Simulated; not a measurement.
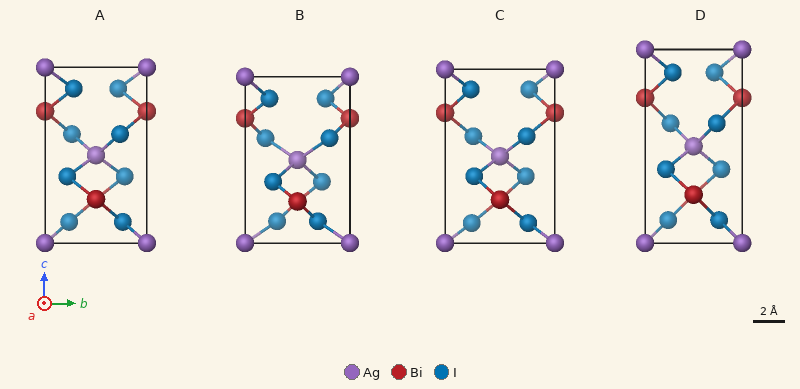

4 geometries from one relaxation of a crystal of AgBiI4 (built on the InPS4-82 type type), in shuffled order. A ball-and-stick model of the conventional cell (2 times the calculation's cell), seen along the a axis. Lengths and directions refer to the drawn axes.

Method: DFT, PBEsol, plane waves, PAW. Settings: plane-wave cutoff 420 eV; k-point mesh 4 × 4 × 4; occupations fermi dirac; smearing width 0.03 eV; no spin polarisation; cell and atoms relaxed; force threshold 0.01 eV/Å; at most 120 steps.

Put them in the order of the run, from the start to the converged end.

B, C, A, D. They are steps 0, 3, 7, 17, at +1164 meV per atom, +23.0 meV per atom, +6.1 meV per atom relative to the last. The largest moves relative to the cell, 0.56 Å, are those of I atoms. Bi and Ag stay in place. Cell: a = b 6.834 → 6.331 Å (−7.4 %), c 10.834 → 12.610 Å (+16.4 %). Volume −0.1 %. Some distances before and after: Bi–I 2.440 → 2.959 Å, Ag–I 2.981 → 2.787 Å. Bond angles that change, for instance: I–Ag–I 123.2° → 115.1°, Ag–I–Bi 106.7° → 102.0°, I–Bi–I 116.2° → 111.9°. The space group stays I-4 (No. 82). After 14 accepted moves (17 points after the start) the energy has fallen by 1164 meV per atom. Largest force component: 5.4 eV/Å at the start, 0.0053 eV/Å at the end. The pressure goes from 16.70 to −0.02 GPa. The line search rejected the trial step at point 9 of the run, counted from 0. The SCF was repeated twice at an unchanged geometry on a basis and grid sized afresh for the cell, which shifted the energy by 0.7 meV per atom at most.

Timing: the PBEsol relaxation behind this (6 atoms in its input) needed 89 s of wall time on 2 threads of Intel Xeon 6975P-C (Granite Rapids), with a peak memory of 0.72 GiB. Command: `dft run input.yaml --threads 2 --pin off --max-ram 2211MiB --backend cpu --events-out ev --progress --plain --runs-dir out`. The host was shared, and the program was a development build.
